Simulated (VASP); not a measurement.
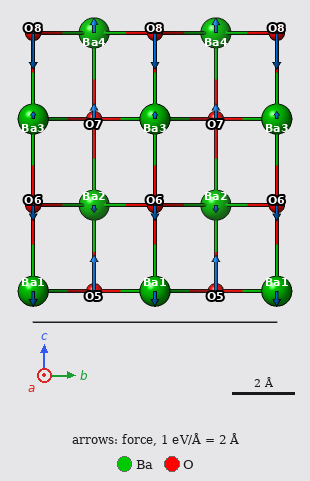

Starting geometry of a slab of composition BaO with the computed forces as blue arrows. The picture is a ball-and-stick view of the 1 × 2 repeat of the cell, outlined in the plane, without the vacuum, seen along the a axis.

The run lets the atoms move in a fixed cell.

All numbers below come from VASP, Kohn-Sham DFT of a periodic cell, r2SCAN, VASP PAW PBE potentials, recommended.

Input file:
```
ALGO = Normal ; DIPOL = 0.5 0.5 0.500
EDIFF = 1E-6 ; EDIFFG = -0.01
ENCUT = 520 ; IBRION = 2
IDIPOL = 3 ; ISIF = 2
ISMEAR = 0 ; KPAR = 2
LASPH = True ; LCHARG = False
LDIPOL = True ; LMIXTAU = True
LREAL = False ; LWAVE = False
METAGGA = R2SCAN ; NELM = 120
NSW = 90 ; PREC = Accurate
SIGMA = 0.03
```

Launched with:
```bash
cat potpaw_PBE.64/Ba_sv/POTCAR potpaw_PBE.64/O/POTCAR > POTCAR
mpirun -np 2 vasp_std > vasp.out
```

What follows when this structure is relaxed?

Answer. It isn't relaxed: the largest force vector, on O atoms, is 0.60 eV/Å. The atoms end up moving mostly along the starting forces (cosine between the two patterns 0.86). The largest moves relative to the layer's centre, 0.17 Å, are those of O5 and O8. O8 goes along the normal (−c). By element the largest moves are O 0.17 Å, Ba 0.02 Å. The lattice vectors keep their values. Near-neighbour distances that change, for instance: Ba2–O5 2.791 → 2.604 Å, Ba1–O6 2.791 → 2.640 Å, Ba2–O7 2.791 → 2.933 Å, Ba1–O5 2.791 → 2.795 Å. Bond angles that change, for instance: O8–Ba4–O8 180.0° → 173.7°, Ba1–O5–Ba1 180.0° → 173.7°, O6–Ba2–O6 180.0° → 175.2°. The energy falls by 0.146 eV per cell of the calculation in 12 geometry steps. The largest force component goes from 0.6 to 0.0061 eV/Å.

Time and hardware: the r2SCAN relaxation behind this (8 atoms in its input) took 42 min (wall time) on 2 MPI ranks of AMD EPYC 9R45 (Zen 5). The host was shared, so the time is rough.
